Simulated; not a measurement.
## Electronic structure of HfF₄ in real space

The calculation's input:

```
crystal:
  lattice:
    - [3.5773726139, 0.0, 0.0]
    - [0.0, 3.5773726139, 0.0]
    - [0.0, 0.0, 28.50221224]
  atoms:
    - { symbol: Hf, position: [0.5, 0.5, 0.2982224653] }
    - { symbol: F, position: [0.5, 0.0, 0.3391611187] }
    - { symbol: F, position: [0.0, 0.5, 0.2572838119] }
    - { symbol: F, position: [0.5, 0.0, 0.2572838119] }
    - { symbol: F, position: [0.0, 0.5, 0.3391611187] }
  periodic: [true, true, false]
basis:
  ecutwfc: 420
kpoints:
  mp_grid: { grid: [6, 6, 1] }
  band_path:
    path: [[0.0, 0.0, 0.0], [0.0, 0.5, 0.0], [0.5, 0.5, 0.0], [0.0, 0.0, 0.0]]
    npoints: 14
hamiltonian:
  xc: pbe
scf:
  occupations: { method: gaussian, width: 0.02 }
  n_extra_bands: 12
output:
  forces: true
  stress: true
  eigenvalues: true
  populations: true
  dos: { projected: true, de: 0.02, nscf_kmesh: { grid: [9, 9, 1] } }
  bader: true
  write_density: true
  write_potential: true
  elf: true
  volumetric_format: npy
```

Run with:

```sh
dft run input.yaml --threads 1 --pin off --max-ram 2048MiB --backend cpu --events-out ev --progress --plain --runs-dir out
```

A structure generated by program, which may or may not match a known phase.

The calculation used DFT PBE, scalar-relativistic, plane waves, PAW.

The density is the valence pseudo-density of a PAW calculation; it isn't the true density close to the nuclei.

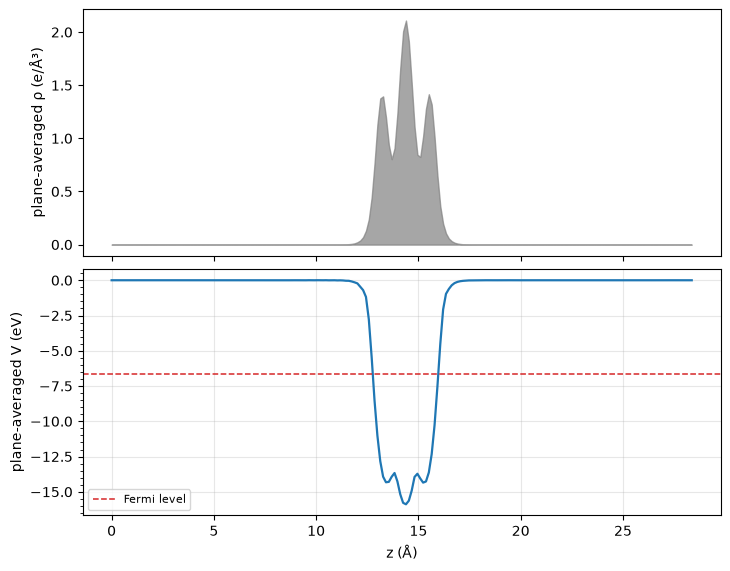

Figure 1. Plane average of the electrostatic potential (local pseudopotential plus Hartree) felt by an electron and of the valence pseudo-density across the slab.

How far above the Fermi level of the calculation is the vacuum level?

Answer. 6.6 eV. The slab has a gap, so the Fermi level lies inside it and this isn't a work function in the metallic sense.

How thick is the slab, and how wide the vacuum?

Answer. The outermost nuclei are 2.3 Å apart, in 3 atomic planes; the empty part of the cell is 26.2 Å wide.

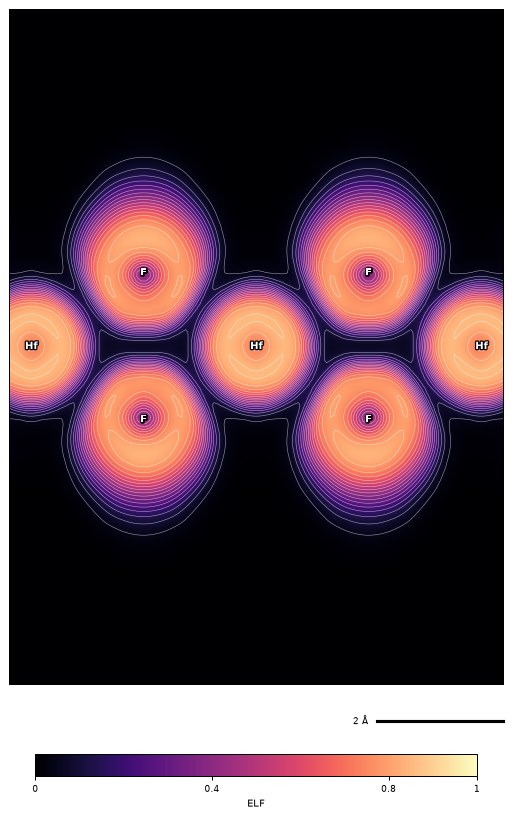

Figure 2. ELF on the (010) plane of the calculation cell, a cut from vacuum to vacuum.

Read the bonding off the picture.

Answer. The plane passes through Hf and F nuclei.
Hf–F (2.14 Å): the ELF peaks at about 0.80 in the valence shell of F, 0.6 Å from its nucleus, and drops to about 0.15 between the two atoms; no shared electron pair shows on this line.
The features right at Hf lie inside the PAW spheres, where the map follows smoothed inner orbitals and isn't to be read closely.

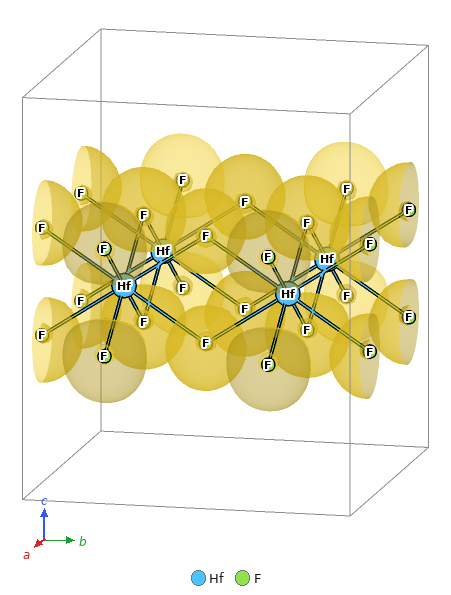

Figure 3. Isosurface of the electron localisation function at 0.6 (yellow), seen slightly off an axis. Core shells and regions of very low density are left out. Sticks mark near contacts.

Identify the bonds, lone pairs and shells in this picture.

Answer. The ELF exceeds this value in four regions wrapped around F (the valence shell of each), counted in one cell of 5 atoms. Counts are for one cell; the picture repeats the cell along the surface.

How much charge does the calculation move between the atoms?

Answer. Electrons move from Hf towards F. Bader charges: Hf +2.88 and F −0.72 e.

Time and hardware: the PBE single point behind this (5 atoms in its input) took 73 s (wall time) on one thread of Intel Xeon Platinum 8259CL (Skylake/Cascade Lake), with a peak memory of 0.71 GiB. The host was shared, and the program was a development build.
